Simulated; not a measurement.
Si$_{96}$C$_{95}$: single-point calculation (part 2 of 2)

The same run, continued: Si$_{96}$C$_{95}$ (defect cell, 191 atoms in the cell); DFT, r2SCAN, PAW, plane waves; cutoff 500 eV, 1×1×1 k-mesh, Fermi–Dirac smearing of 0.01 eV.

### What the program printed, continued
```
--- Forces (eV/Å), atoms counted from 1 ---
  atom   1  Si     0.01097403     0.00435422     0.00498903
  atom   2  Si     0.00360432    -0.00597620     0.01034811
  atom   3  Si     0.00994472     0.00417023     0.00493402
  atom   4  Si    -0.01097091    -0.00661349     0.00059423
  atom   5  Si    -0.00195152    -0.00259838     0.00518973
  atom   6  Si     0.00892051    -0.03872258     0.02432450
  atom   7  Si    -0.00075854     0.01552897     0.00358989
  atom   8  Si     0.00269110    -0.01636667    -0.00208718
  atom   9  Si     0.00281362     0.00152398     0.00331275
  atom  10  Si     0.00248503     0.00561175     0.00197899
  atom  11  Si     0.00340002     0.01673309    -0.01321636
  atom  12  Si     0.12793673    -0.09369646     0.09990407
  atom  13  Si    -0.15785135     0.08679163    -0.09096436
  atom  14  Si     0.01853403    -0.00414923     0.00074761
  atom  15  Si     0.00745248    -0.00038122     0.00497421
  atom  16  Si     0.00470394     0.00732244     0.00020259
  atom  17  Si     0.00067871    -0.00367984    -0.02452953
  atom  18  Si     0.13981355    -0.06701976     0.09893002
  atom  19  Si    -0.01529188    -0.01123698     0.00387154
  atom  20  Si    -0.00246846     0.00268871     0.00712583
  atom  21  Si    -0.00778860    -0.01731717    -0.01447484
  atom  22  Si     0.03651320     0.01306901     0.02187329
  atom  23  Si     0.00051464    -0.00979195     0.00543635
  atom  24  Si     0.01235159     0.00521975     0.00888350
  atom  25  Si    -0.00049453    -0.00074176    -0.00230194
  atom  26  Si     0.00387659     0.00841339     0.00000402
  atom  27  Si     0.00331938    -0.00180412    -0.00263235
  atom  28  Si     0.00354936    -0.00145581    -0.00185389
  atom  29  Si     0.00570901     0.00601262     0.00267077
  atom  30  Si     0.03180727     0.01764874    -0.01387119
  atom  31  Si    -0.00451516     0.00982106    -0.00398531
  atom  32  Si    -0.01186060     0.00471687    -0.00851166
  atom  33  Si    -0.00563931    -0.00088418    -0.00145772
  atom  34  Si     0.00531704    -0.00089658    -0.00034454
  atom  35  Si     0.02746932    -0.00587900     0.02369846
  atom  36  Si    -0.09367256     0.05691556    -0.13027607
  atom  37  Si    -0.01147150     0.00486915    -0.00384267
  atom  38  Si    -0.00510489     0.00020310    -0.00369578
  atom  39  Si    -0.00218976     0.00091775    -0.00149079
  atom  40  Si     0.00635093    -0.00468356     0.00083110
  atom  41  Si     0.01775806    -0.01847981     0.02390141
  atom  42  Si     0.00046958    -0.03146733    -0.01445229
  atom  43  Si     0.00309250    -0.00077079    -0.00285675
  atom  44  Si     0.00100601     0.00366555     0.00006082
  atom  45  Si    -0.00487781    -0.00519840     0.00120268
  atom  46  Si    -0.00440311    -0.00800150    -0.00163861
  atom  47  Si     0.00204119     0.00037435    -0.00191443
  atom  48  Si    -0.00265507    -0.00157626    -0.00140359
  atom  49  Si     0.00273256     0.00116830    -0.00315223
  atom  50  Si    -0.00004399    -0.00018727    -0.00334855
  atom  51  Si    -0.00111761    -0.00076969    -0.00677403
  atom  52  Si     0.00399014    -0.00286497    -0.00253446
  atom  53  Si    -0.00307908    -0.00528839    -0.00646460
  atom  54  Si    -0.01389199     0.00084607    -0.00231525
  atom  55  Si     0.00108135     0.00716415    -0.00361527
  atom  56  Si    -0.00447424     0.02947520    -0.01816558
  atom  57  Si     0.01580752    -0.02912347    -0.01399393
  atom  58  Si    -0.04688245     0.02359712     0.01328254
  atom  59  Si    -0.00798219     0.00514779    -0.00038909
  atom  60  Si     0.00152037     0.00328854    -0.00246728
  atom  61  Si     0.00260152     0.00297295    -0.00266506
  atom  62  Si    -0.00121555     0.00382005    -0.00368198
  atom  63  Si    -0.01670211     0.00707413     0.01033324
  atom  64  Si     0.02958553    -0.00291043    -0.01512496
  atom  65  Si     0.00140860     0.00163861    -0.00630526
  atom  66  Si     0.00002497     0.00044500    -0.00361829
  atom  67  Si    -0.00734257    -0.00294458    -0.00428072
  atom  68  Si    -0.03006254    -0.01127456    -0.01410880
  atom  69  Si     0.00239527    -0.00074004    -0.00155815
  atom  70  Si     0.00067112     0.00123194    -0.00336772
  atom  71  Si    -0.00140735     0.00488365    -0.00609671
  atom  72  Si     0.00152932     0.00244436    -0.00334280
  atom  73  Si    -0.00495002     0.00176905     0.00416000
  atom  74  Si    -0.00307367     0.00320626     0.00338667
  atom  75  Si    -0.00428372     0.00156994     0.00493593
  atom  76  Si    -0.00497096     0.00050952     0.00429999
  atom  77  Si     0.00087132     0.00482218     0.00483528
  atom  78  Si     0.00307855     0.00577342    -0.00084232
  atom  79  Si    -0.00170660    -0.00363255     0.00578677
  atom  80  Si    -0.01765279    -0.00375404     0.00728275
  atom  81  Si    -0.00737694     0.00051108     0.00360099
  atom  82  Si    -0.00159436     0.00276850     0.00521998
  atom  83  Si    -0.00232119     0.00637271     0.00788757
  atom  84  Si     0.01038551     0.00093274    -0.01487319
  atom  85  Si    -0.00934089     0.00660870     0.03257757
  atom  86  Si    -0.00687798     0.01633938     0.00573033
  atom  87  Si    -0.00547749     0.00331524     0.00412424
  atom  88  Si    -0.00482664     0.00119299     0.00477618
  atom  89  Si    -0.00835238     0.00443788     0.00754872
  atom  90  Si     0.00220669    -0.01077916    -0.01661669
  atom  91  Si     0.00393794     0.00346323     0.00554636
  atom  92  Si    -0.00137159     0.00412050     0.00450245
  atom  93  Si    -0.01031130    -0.00311181     0.00867709
  atom  94  Si    -0.00369812    -0.00569603     0.00039227
  atom  95  Si     0.00096657     0.00272991     0.00456548
  atom  96  Si    -0.00413250     0.00164148     0.00291013
  atom  97  C      0.00539886    -0.00165726    -0.00435466
  atom  98  C      0.00206687    -0.00503503    -0.00510061
  atom  99  C      0.00125909     0.00048140    -0.00395599
  atom 100  C     -0.00293755     0.00192569    -0.00587827
  atom 101  C     -0.00129960    -0.00576876    -0.00591123
  atom 102  C     -0.00093702    -0.01336231    -0.00629366
  atom 103  C     -0.00989486     0.00901829    -0.00069583
  atom 104  C      0.01594827    -0.00970798     0.00325057
  atom 105  C      0.00926678    -0.00079948    -0.00351408
  atom 106  C      0.00127730    -0.00422584    -0.00539154
  atom 107  C     -0.00529450    -0.00937300    -0.01248255
  atom 108  C     -0.03809163    -0.04150055     0.00105025
  atom 109  C      0.01889266    -0.01178592    -0.02840819
  atom 110  C      0.01916570    -0.00601742     0.00402500
  atom 111  C      0.00843210    -0.00297555    -0.00286063
  atom 112  C      0.00132486    -0.00004338    -0.00500433
  atom 113  C     -0.00667343     0.00481635    -0.01312065
  atom 114  C      0.01650937     0.04989171     0.00793991
  atom 115  C     -0.01097168     0.00442290    -0.00247725
  atom 116  C     -0.00215482    -0.00206315    -0.00583606
  atom 117  C      0.00928523     0.00648822    -0.01081914
  atom 118  C      0.01178775     0.00359988    -0.00558407
  atom 119  C     -0.00054649    -0.00196796    -0.00320080
  atom 120  C      0.00784932    -0.00092676    -0.00464337
  atom 121  C     -0.00274516    -0.00263132    -0.00393129
  atom 122  C     -0.00115484     0.00117500    -0.00420818
  atom 123  C     -0.00078011     0.00135916    -0.00441685
  atom 124  C      0.00761353     0.00285813    -0.00092440
  atom 125  C      0.00038453    -0.00198091    -0.00382361
  atom 126  C      0.00157076     0.00166520    -0.00072327
  atom 127  C      0.00329111     0.00589108    -0.00551665
  atom 128  C      0.01017123     0.00672815    -0.00750835
  atom 129  C      0.00432377    -0.00078230    -0.00334674
  atom 130  C     -0.00005291    -0.00370283    -0.00254462
  atom 131  C      0.00359460    -0.01160303     0.00062916
  atom 132  C      0.00288795    -0.00494139     0.00032850
  atom 133  C      0.00817880    -0.00129492     0.07551559
  atom 134  C      0.00087614    -0.00683846    -0.00991558
  atom 135  C     -0.00178162    -0.00105989    -0.00491121
  atom 136  C      0.00088843    -0.00443400    -0.00222907
  atom 137  C      0.01681290    -0.00717038     0.00924251
  atom 138  C      0.00741008     0.00225942    -0.00001864
  atom 139  C     -0.00119033    -0.00300637    -0.00489946
  atom 140  C      0.00063188    -0.00211186    -0.00285789
  atom 141  C      0.01125864     0.00446784     0.00040864
  atom 142  C      0.00003778    -0.00292930    -0.00135385
  atom 143  C     -0.00027762    -0.00129555    -0.00422913
  atom 144  C     -0.00260444    -0.00295453    -0.00386736
  atom 145  C     -0.00943842    -0.00149533     0.00243900
  atom 146  C     -0.02532089    -0.00428630    -0.00842503
  atom 147  C     -0.01113331    -0.00408172     0.00168280
  atom 148  C      0.00417365     0.01270654     0.00836023
  atom 149  C      0.00317801     0.00524058     0.00321458
  atom 150  C     -0.08202760    -0.03242284    -0.02316828
  atom 151  C     -0.00559034     0.01393152     0.00568263
  atom 152  C     -0.00104206     0.00314823     0.00670546
  atom 153  C     -0.01070704    -0.00190983     0.00135043
  atom 154  C     -0.00794370    -0.00243097     0.00305530
  atom 155  C      0.00483154    -0.00118606     0.01206197
  atom 156  C     -0.00633192    -0.00225677     0.00186128
  atom 157  C     -0.00572845    -0.00659779     0.00897112
  atom 158  C     -0.01189721    -0.00486025    -0.00033018
  atom 159  C     -0.01313668     0.00687830     0.00794281
  atom 160  C      0.00505883    -0.00217570     0.01299237
  atom 161  C     -0.01355353     0.08757527    -0.02654045
  atom 162  C      0.00205088     0.01186470    -0.00058627
  atom 163  C     -0.00144828     0.00637547     0.00045476
  atom 164  C     -0.00165279    -0.00422728     0.00325350
  atom 165  C     -0.00669120     0.02133001    -0.00807164
  atom 166  C     -0.00019252     0.00135906     0.00088294
  atom 167  C     -0.00889338     0.00623392     0.00009081
  atom 168  C      0.00388711    -0.00059563     0.00232529
  atom 169  C      0.00387802     0.00039986     0.00174663
  atom 170  C      0.00209186    -0.00549575     0.00454682
  atom 171  C      0.00085328     0.00536103     0.00434678
  atom 172  C      0.00391936     0.00533527    -0.00033533
  atom 173  C      0.01336107    -0.00019270     0.00078420
  atom 174  C      0.00078193    -0.00637516     0.00268491
  atom 175  C      0.00018033    -0.01251586    -0.00064669
  atom 176  C     -0.00779749     0.01163755     0.00608283
  atom 177  C      0.02363654    -0.01164897     0.02281469
  atom 178  C      0.00982650    -0.00598973    -0.00078197
  atom 179  C      0.00646150    -0.00207369     0.00251751
  atom 180  C      0.00415017    -0.00270110     0.00200908
  atom 181  C      0.00387376    -0.00270979     0.00357457
  atom 182  C     -0.00297352     0.00103127    -0.00373416
  atom 183  C     -0.01380498     0.00044530     0.00596081
  atom 184  C     -0.00283667    -0.00550280    -0.00106299
  atom 185  C      0.00267148    -0.00349991     0.00203903
  atom 186  C      0.00562558     0.00026174     0.00349609
  atom 187  C      0.01139620     0.00724262     0.00219612
  atom 188  C     -0.00406296    -0.00443904     0.00322510
  atom 189  C     -0.00018521    -0.00436338     0.00191052
  atom 190  C      0.00786029    -0.00105056     0.00444853
  atom 191  C      0.00224797    -0.00366912     0.00197719
  max |Σ_I F_I| component: 9.37e-5 eV/Å
--- Band table (eV) ---
  k-point 0: bands = ["-6.6837", "-6.4388", "-6.2629", "-6.0612", "-6.0213", "-5.9466", "-5.8181", "-5.6484", "-5.5464", "-5.4573", ... 363 levels left out ..., "8.7982", "8.8567", "8.8836", "8.9238", "8.9669", "9.0182", "9.1139", "9.2563", "10.4932", "11.8863", "12.1357", "12.3460", "12.4573", "12.5448", "12.6000", "12.7037", "12.7921", "12.8787", "13.0009", "13.0611", "13.0829", "13.1261", "13.2480", "13.2631", "13.2980", "13.3253", "13.3607", "13.3919", "13.4310",
      "13.4660", "13.5159", "13.5539", "13.5853", "13.6188", "13.6648", "13.6948", "13.7163", "13.7820", "13.8310", "13.8636", "13.8942", "14.0350", "14.1416", "14.2694", "14.2992", "14.3364", "14.3664", "14.4029", "14.4730", "14.5094", "14.5453", "14.5878", "14.5973", "14.6681", "14.6836", "14.7134", "14.7316", "14.7717", "14.7826", "14.8036", "14.8152", "14.8432", "14.8594", "14.8873", "14.9264", "14.9503", "14.9709", "15.0046", "15.0333",
      "15.0783", "15.0925", "15.1626", "15.2092", "15.2839", "15.3093", "15.3283", "15.3607", "15.3995", "15.4151", "15.4441", "15.4633", "15.4912", "15.5189", "15.5663", "15.5884", "15.6231", "15.6366", "15.6652", "15.6887", "15.7078", "15.7241", "15.7439", "15.7505", "15.7764", "15.7947", "15.8378", "15.9706", "16.0032", "16.0281", "16.0451", "16.0618", "16.0755", "16.0893", "16.1039", "16.1188", "16.1299", "16.1514", "16.1693", "16.2144",
      "16.2268", "16.2508", "16.2612", "16.2741", "16.2905", "16.3099", "16.3291", "16.3546", "16.3711", "16.4290", "16.4532", "16.4675", "16.4935", "16.5164", "16.5340", "16.5695", "16.5987", "16.6708", "16.6900", "16.7243", "16.7422", "16.8039", "16.8260", "16.8371", "16.8508", "16.8812", "16.8937", "16.9142", "16.9278", "16.9466", "16.9646", "16.9736", "16.9964", "17.0128", "17.0341", "17.0423", "17.0662", "17.0908", "17.1015", "17.1201",
      "17.1326", "17.1392", "17.1531", "17.1773", "17.1841", "17.2203", "17.2551", "17.2685", "17.2879", "17.3562", "17.3879", "17.4046", "17.4270", "17.4753", "17.4909", "17.5074", "17.5200", "17.5346", "17.5530", "17.5694", "17.5912", "17.6031", "17.6132", "17.6374", "17.6494", "17.7036", "17.7176", "17.7413", "17.7675", "17.7879", "17.8064", "17.8102", "17.8329", "17.8387", "17.8529", "17.8673", "17.8807", "17.8919", "17.9004", "17.9177",
      "17.9343", "17.9372", "17.9785", "17.9936", "18.0103", "18.0290", "18.0418", "18.0498", "18.0707", "18.0806", "18.1071"]
--- Löwdin populations: 191 sites ---
  site symbol       q [e]
     0     Si      2.8814
     1     Si      2.8834
     2     Si      2.8825
     3     Si      2.8785
     4     Si      2.8809
     5     Si      2.8922
     6     Si      2.8839
     7     Si      2.8787
     8     Si      2.8793
     9     Si      2.8812
    10     Si      2.8761
    11     Si      3.2132
    12     Si      3.1804
    13     Si      2.8794
    14     Si      2.8810
    15     Si      2.8780
    16     Si      2.8731
    17     Si      3.2123
    18     Si      2.8847
    19     Si      2.8813
    20     Si      2.8760
    21     Si      2.8927
    22     Si      2.8833
    23     Si      2.8837
    24     Si      2.8957
    25     Si      2.8984
    26     Si      2.8965
    27     Si      2.8946
    28     Si      2.8962
    29     Si      2.9046
    30     Si      2.8883
    31     Si      2.8934
    32     Si      2.8959
    33     Si      2.8967
    34     Si      2.8914
    35     Si      3.2480
    36     Si      2.8881
    37     Si      2.8940
    38     Si      2.8961
    39     Si      2.8934
    40     Si      2.8902
    41     Si      2.9045
    42     Si      2.8970
    43     Si      2.8965
    44     Si      2.8955
    45     Si      2.8983
    46     Si      2.8968
    47     Si      2.8969
    48     Si      2.8961
    49     Si      2.8955
    50     Si      2.8963
    51     Si      2.8951
    52     Si      2.8947
    53     Si      2.8944
    54     Si      2.8953
    55     Si      2.8904
    56     Si      2.8966
    57     Si      2.9082
    58     Si      2.8957
    59     Si      2.8963
    60     Si      2.8955
    61     Si      2.8954
    62     Si      2.8850
    63     Si      2.8967
    64     Si      2.8954
    65     Si      2.8967
    66     Si      2.8957
    67     Si      2.8910
    68     Si      2.8952
    69     Si      2.8962
    70     Si      2.8958
    71     Si      2.8957
    72     Si      2.8802
    73     Si      2.8816
    74     Si      2.8804
    75     Si      2.8798
    76     Si      2.8810
    77     Si      2.8818
    78     Si      2.8803
    79     Si      2.8801
    80     Si      2.8800
    81     Si      2.8801
    82     Si      2.8804
    83     Si      2.8850
    84     Si      2.8743
    85     Si      2.8802
    86     Si      2.8802
    87     Si      2.8796
    88     Si      2.8759
    89     Si      2.8846
    90     Si      2.8806
    91     Si      2.8808
    92     Si      2.8799
    93     Si      2.8814
    94     Si      2.8803
    95     Si      2.8808
    96      C      5.0233
    97      C      5.0222
    98      C      5.0230
    99      C      5.0233
   100      C      5.0227
   101      C      5.0216
   102      C      5.0245
   103      C      5.0243
   104      C      5.0230
   105      C      5.0223
   106      C      5.0209
   107      C      4.9870
   108      C      5.0240
   109      C      5.0251
   110      C      5.0240
   111      C      5.0232
   112      C      5.0259
   113      C      4.9879
   114      C      5.0246
   115      C      5.0232
   116      C      5.0222
   117      C      5.0218
   118      C      5.0231
   119      C      5.0224
   120      C      5.0228
   121      C      5.0221
   122      C      5.0232
   123      C      5.0235
   124      C      5.0227
   125      C      5.0221
   126      C      5.0242
   127      C      5.0232
   128      C      5.0233
   129      C      5.0237
   130      C      5.0248
   131      C      5.0202
   132      C      4.9774
   133      C      5.0225
   134      C      5.0221
   135      C      5.0239
   136      C      5.0242
   137      C      5.0196
   138      C      5.0239
   139      C      5.0223
   140      C      5.0241
   141      C      5.0222
   142      C      5.0232
   143      C      5.0225
   144      C      5.0350
   145      C      5.0255
   146      C      5.0334
   147      C      5.0354
   148      C      5.0336
   149      C      4.9876
   150      C      5.0227
   151      C      5.0373
   152      C      5.0343
   153      C      5.0355
   154      C      5.0257
   155      C      5.0229
   156      C      5.0348
   157      C      5.0328
   158      C      5.0381
   159      C      5.0258
   160      C      4.9868
   161      C      5.0323
   162      C      5.0334
   163      C      5.0342
   164      C      5.0253
   165      C      5.0339
   166      C      5.0325
   167      C      5.0344
   168      C      5.0351
   169      C      5.0332
   170      C      5.0348
   171      C      5.0355
   172      C      5.0356
   173      C      5.0353
   174      C      5.0315
   175      C      5.0337
   176      C      5.0315
   177      C      5.0350
   178      C      5.0345
   179      C      5.0354
   180      C      5.0363
   181      C      5.0395
   182      C      5.0338
   183      C      5.0348
   184      C      5.0339
   185      C      5.0360
   186      C      5.0315
   187      C      5.0349
   188      C      5.0347
   189      C      5.0336
   190      C      5.0350
  spilling = 0.010420 (of n_electrons = 764.000000)
```

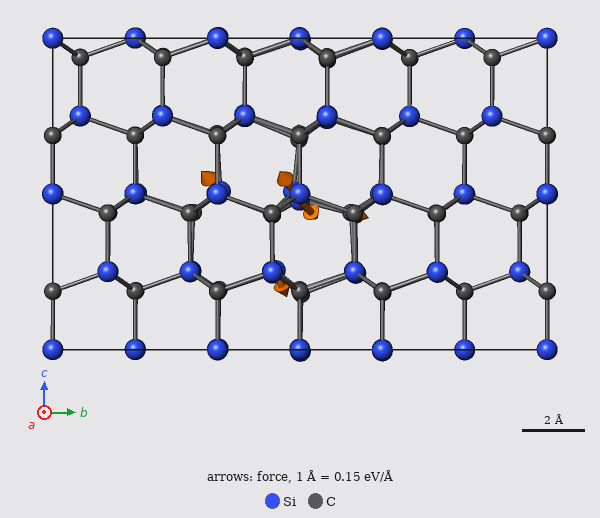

*Forces on the atoms as orange arrows (ball-and-stick view of the cell of the calculation, along the a axis); the smallest are left out.*

The largest act on Si13 (0.20 eV/Å); Si12 (0.19 eV/Å); Si18 (0.18 eV/Å); Si36 (0.17 eV/Å), among others. Atoms are counted from 1 in the order of the input and aren't labelled in the picture. 

### Summary

```csv
quantity,value
outcome,converged
electrons treated,764
free energy,−85311.3856 eV
Fermi energy,11.190 eV
largest force (length of the vector),0.202 eV/Å
hardware,"1 × NVIDIA GB300 Max-Q, 32 threads of Arm Neoverse-V2, 180 GiB of memory available, shared host"
wall time,9.9 s (CPU time 39 s)
peak memory,5.2 GiB
```

### Notes

The k-point mesh may be coarse for a cell of this size, so the results may not be converged.
